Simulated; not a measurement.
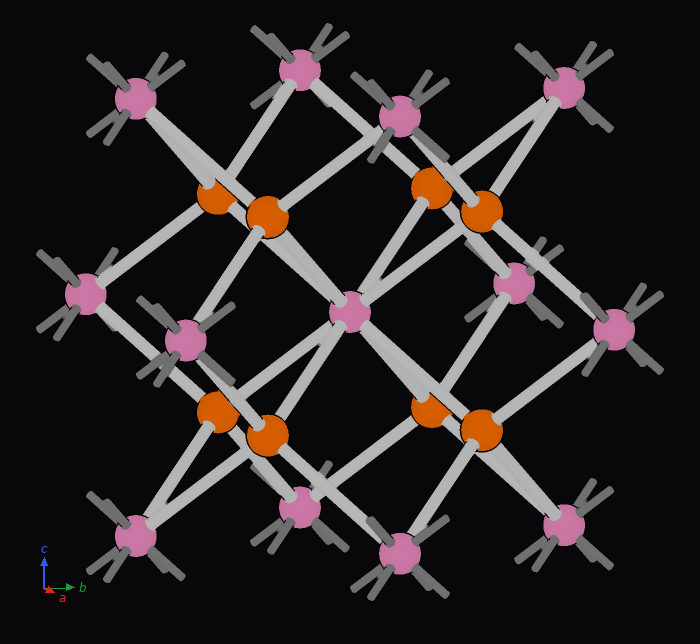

The picture shows a finite piece of the underlying net of a crystal structure, nodes on the atoms' positions. Nodes are coloured by topological kind. Short stubs are edges that leave the cut-out.

### Describe the net.

A binodal (4,8)-connected, three-periodic net. It is the flu net, known from fluorite.

### Give point symbol and coordination sequence of each kind of node.

4-connected node: 4^6, sequence 4, 22, 24, 82, 64, 182; 8-connected node: 4^12.6^12.8^4, sequence 8, 12, 48, 42, 128, 92.

The net was derived as follows. System Ag2S (space group Fm-3m, No. 225); source of the atomic positions: the input geometry of an electronic-structure calculation (not necessarily at equilibrium); the starting structure was generated, so it need not be a known form of this composition. Bonds are taken as Ag–S below 3 Å; no other contact counts. Simplification: prune 0- and 1-connected atoms, fold 2-connected ones into links. Ag is a 4-connected node; S is an 8-connected node, in the ratio 2:1.

Cost: the HSE06 single point behind this (3 atoms in its input) needed 41 s of wall time on 4 threads (processor not recorded). Command: `dft run input.yaml --threads 4 --pin off --max-ram 3686MiB --backend cpu --events-out ev --progress --plain --runs-dir out`. The program was a development build.
